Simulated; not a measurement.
## In: 5 runs along one coordinate

System: In (P6/mmm, 3 atoms in the cell).
Method: DFT, BLYP, plane waves (420 eV) with PAW, scalar-relativistic, no spin polarisation.

The 5 runs differ only in the geometry, by an even scaling of the cell at fixed fractional positions.

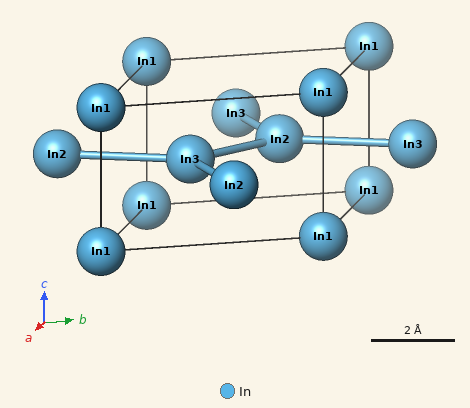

Figure 1. The structure of run 3 (ball-and-stick view of the cell of the calculation, seen slightly off an axis; bonded neighbours outside the cell are drawn too; atoms are numbered from 1 in the order of the input).

**Input of run 3**
```yaml
crystal:
  lattice:
    - [5.6598969527, 0.0, 0.0]
    - [-2.8299484764, 4.9016145438, 0.0]
    - [0.0, 0.0, 3.5411585911]
  atoms:
    - { symbol: In, position: [0.0, 0.0, 0.0] }
    - { symbol: In, position: [0.3333333333, 0.6666666667, 0.5] }
    - { symbol: In, position: [0.6666666667, 0.3333333333, 0.5] }
hamiltonian:
  xc: blyp
  pseudopotentials:
    kind: paw
    paw:
      In: "pseudopotentials/In.paw"
basis:
  ecutwfc: 420
  fft_grid_basis: typed
kpoints:
  mp_grid: { grid: [8, 8, 10], shift: [0, 0, 0] }
magnetization:
  spin_polarized: false
scf:
  occupations: { method: fermi_dirac, width: 0.1 }
  lower_state_search: "off"
output:
  stress: true
```

Lattice vectors (Å) and fractional positions of run 3:
```
   5.659897    0.000000    0.000000
  -2.829948    4.901615    0.000000
   0.000000    0.000000    3.541159
In  0.000000  0.000000  0.000000
In  0.333333  0.666667  0.500000
In  0.666667  0.333333  0.500000
```

Run 4 differs from it as follows:
```diff
-    - [5.6598969527, 0.0, 0.0]
-    - [-2.8299484764, 4.9016145438, 0.0]
-    - [0.0, 0.0, 3.5411585911]
+    - [5.7315488244, 0.0, 0.0]
+    - [-2.8657744122, 4.9636668849, 0.0]
+    - [0.0, 0.0, 3.5859881424]
```

**Results, with one run withheld**

| run | volume per atom (Å³) | free energy per atom, from the lowest run given (meV) | pressure (GPa) |
| --- | --- | --- | --- |
| 1 | 27.709 | 44.59 | 4.08 |
| 2 | 31.488 | 0.00 | 0.18 |
| 3 | 32.747 | 1.74 | −0.59 |
| 4 | 34.007 | ? | ? |
| 5 | 35.266 | 20.21 | −1.67 |

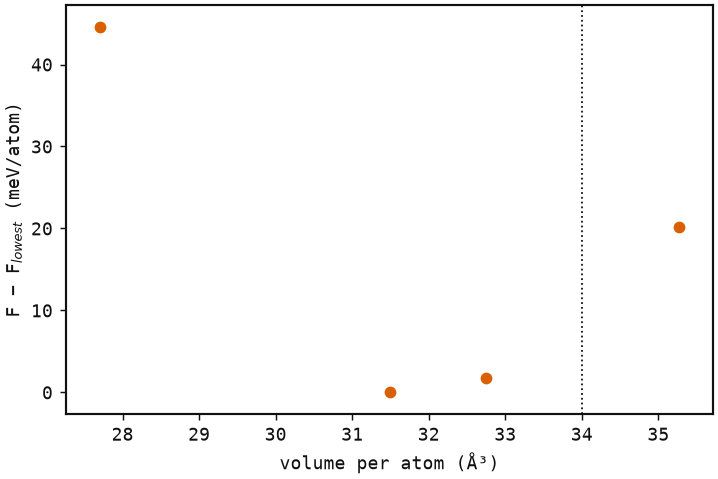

Figure 2. Free energy per atom of the runs given; the dotted line marks run 4.

What should run 4 give?

A quadratic polynomial in V^(−2/3) (the Birch–Murnaghan form), fitted to the 4 runs given, misses them by at most 0.23 meV per atom. With x = V^(−2/3) − 0.10004 Å⁻², it reads F = 0.044308 + 490.51 x + 4.7629e+05 x² (meV per atom). At run 4 it gives 8.54 meV per atom, and the run itself gives 8.88. The slope of the fit gives a pressure −dF/dV of −1.21 GPa there, and the run prints −1.20 GPa. The fit has its minimum at 31.849 Å³ per atom, where V d²F/dV² gives 21.1 GPa. Cell shape and fractional positions are held, so this is the stiffness under even scaling; the relaxed bulk modulus wasn't computed.

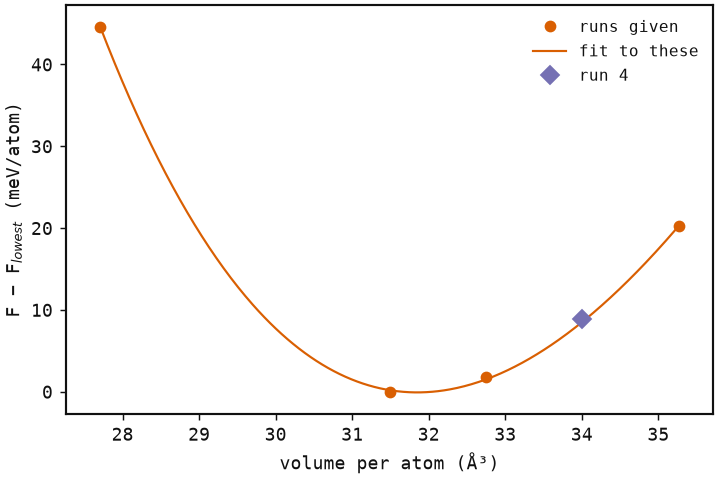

Figure 3. The fit and the withheld run.

**Output, shortened to warnings, some set-up lines, iterations and results (run 4)**
```
Basis set: ecut = 420 eV, 1979 PW (Γ), exchange–correlation on 80×80×48 points (8 copies of the dense FFT grid, shifted against one another)
Symmetry: 24 space group operations
k-points: 60 of 640
Initial density: superposition of atomic densities (neutral atoms: chi_scale 0, normalization atom), corrected by the library's trained network
[...]
SCF iter   1: F=—  HF=-16841.402163 eV  |F-HF|=—  |Δ(HF+E_count)|=         —  Δρ=5.73e-3  dr2=2.94e-2  ethr=1.77e-3  ⟨swp⟩=5.6  Hψ=6140  notcnv=0
SCF iter   2: F=—  HF=-16841.399095 eV  |F-HF|=—  |Δ(HF+E_count)|=   3.07e-3  Δρ=3.91e-3  dr2=1.43e-2  ethr=7.54e-5  ⟨swp⟩=1.0  Hψ=1920  notcnv=0
SCF iter   3: F=—  HF=-16841.399949 eV  |F-HF|=—  |Δ(HF+E_count)|=   8.54e-4  Δρ=1.59e-3  dr2=1.94e-3  ethr=3.65e-5  ⟨swp⟩=2.9  Hψ=2658  notcnv=0
SCF iter   4: F=—  HF=-16841.399423 eV  |F-HF|=—  |Δ(HF+E_count)|=   5.26e-4  Δρ=6.21e-4  dr2=4.41e-4  ethr=4.97e-6  ⟨swp⟩=2.4  Hψ=2548  notcnv=0
SCF iter   5: F=—  HF=-16841.399432 eV  |F-HF|=—  |Δ(HF+E_count)|=   8.83e-6  Δρ=1.53e-4  dr2=1.63e-5  ethr=1.13e-6  ⟨swp⟩=2.0  Hψ=2625  notcnv=0
SCF iter   6: F=—  HF=-16841.399438 eV  |F-HF|=—  |Δ(HF+E_count)|=   5.56e-6  Δρ=4.35e-5  dr2=1.83e-6  ethr=4.17e-8  ⟨swp⟩=2.0  Hψ=2399  notcnv=0
SCF iter   7: F=—  HF=-16841.399439 eV  |F-HF|=—  |Δ(HF+E_count)|=   1.02e-6  Δρ=1.30e-5  dr2=1.84e-7  ethr=4.70e-9  ⟨swp⟩=2.0  Hψ=2645  notcnv=0
SCF iter   8: F=-16841.399439 eV  HF=-16841.399439 eV  |F-HF|=1.11e-9  |Δ(HF+E_count)|=   6.03e-8  Δρ=2.62e-6  dr2=1.59e-8  ethr=2.56e-10  ⟨swp⟩=4.3  Hψ=4392  notcnv=0
SCF 1 converged in 8 iterations: F = -16841.399439 eV  dr2 = 1.59e-8
SCF converged after 8 iterations
Free energy (F): -16841.399439 eV
Harris-Foulkes:  -16841.399439 eV  (|F-HF|=1.11e-9)
Internal energy: -16841.333760 eV  (E = F + TS)
E sigma→0 (E₀):  -16841.366599 eV
Entropy (-TS):   -0.065679 eV (-21.893 meV/atom)
Fermi energy:    7.489886 eV
--- Per-component energies (eV) ---
  E_band       = -174.240729
  E_kinetic    = 719.340944
  E_local      = -3705.032934  (includes V_loc(G=0)·N_el)
  E_nonlocal   = 1091.850254
  E_hartree    = 1446.812258
  E_xc         = -639.849707
  E_vxc        = -291.686441  (∫ρ·V_xc dr)
  E_paw        = -12506.089440  (= ΣΔE_a)
  E_vpaw       = -882.339060  (= ΣTr[D̂ρ^β])
  E_aug_tail   = 0.000079  (compensation charges beyond the density's cutoff)
  E_ewald      = -3247.797819
  E_core_change = -0.567395  (= ΣΔE_core)
  E_smearing   = -0.065679  (= −TS)
  E_closure    = -0.000000  (closes the sum)
  Σ components = -16841.399439   (vs F -16841.399439, Δ=0.00e0)
--- Stress (GPa, compression-positive) ---
       -1.147360       0.000000       0.000000
        0.000000      -1.147360       0.000000
        0.000000       0.000000      -1.297468
  P = ⅓ Tr σ = -1.1974 GPa (-11.974 kbar)
```

Time and hardware: 5 timed runs behind this (BLYP equation of state; inputs of 3 atoms) needed 3 to 3.9 s of wall time each (median 3.6 s), on 2 threads of Arm Neoverse V2. The hosts were shared with other jobs. The program was a development build.
